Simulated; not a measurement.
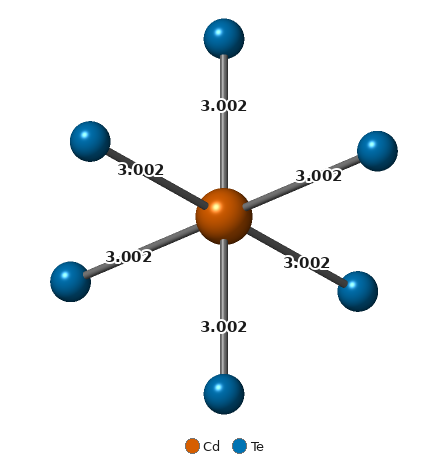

The surroundings of site Cd1 (at 0.000, 0.000, 0.000) in CdTe (Fm-3m), with bond lengths in Å.

Origin of the cell: the end point of a relaxation with DFT, PBEsol, plane waves, PAW.

```yaml
crystal:
  lattice:
    - [6.00364, 0.00000, 0.00000]
    - [0.00000, 6.00364, 0.00000]
    - [0.00000, 0.00000, 6.00364]
  atoms:
    - { symbol: Cd, position: [0.00000, 0.00000, 0.00000] }
    - { symbol: Te, position: [0.50000, 0.00000, 0.00000] }
    - { symbol: Cd, position: [0.00000, 0.50000, 0.50000] }
    - { symbol: Te, position: [0.50000, 0.50000, 0.50000] }
    - { symbol: Cd, position: [0.50000, 0.00000, 0.50000] }
    - { symbol: Te, position: [0.00000, 0.00000, 0.50000] }
    - { symbol: Cd, position: [0.50000, 0.50000, 0.00000] }
    - { symbol: Te, position: [0.00000, 0.50000, 0.00000] }
```

Bond valence s = exp((R0 − d)/b), R0 fitted to published crystal structures with b = 0.37 Å; R0 in Å: Cd2+–Te 2.556.

Question: Calculate the bond-valence sum of Cd1 from the bonds drawn.

Answer: 6 × 0.300 = 1.80 v.u., against a formal valence of 2: underbonded (bonds long for this ion) by 0.20.

Question: And over the whole structure?

Answer:
```csv
site,"x, y, z",formal valence,bond-valence sum,difference
Cd1,"0.000, 0.000, 0.000",+2,1.80,-0.20
Te1,"0.500, 0.000, 0.000",−2,1.80,-0.20
```

These sums include all anions within 5 Å. The global instability index (root mean square of the differences over all atoms) is 0.20 v.u.: above 0.2, which by the usual rule of thumb marks a strained structure.

Time and hardware: the PBEsol relaxation behind this (2 atoms in its input) took 3.6 s of wall time on 2 threads of AMD EPYC 7R13 (Zen 3), with a peak memory of 0.49 GiB. Command: `dft run input.yaml --threads 2 --pin off --max-ram 29491MiB --backend cpu --events-out ev --progress --plain --runs-dir out`. The host was shared, so the time is rough. The program was a development build.
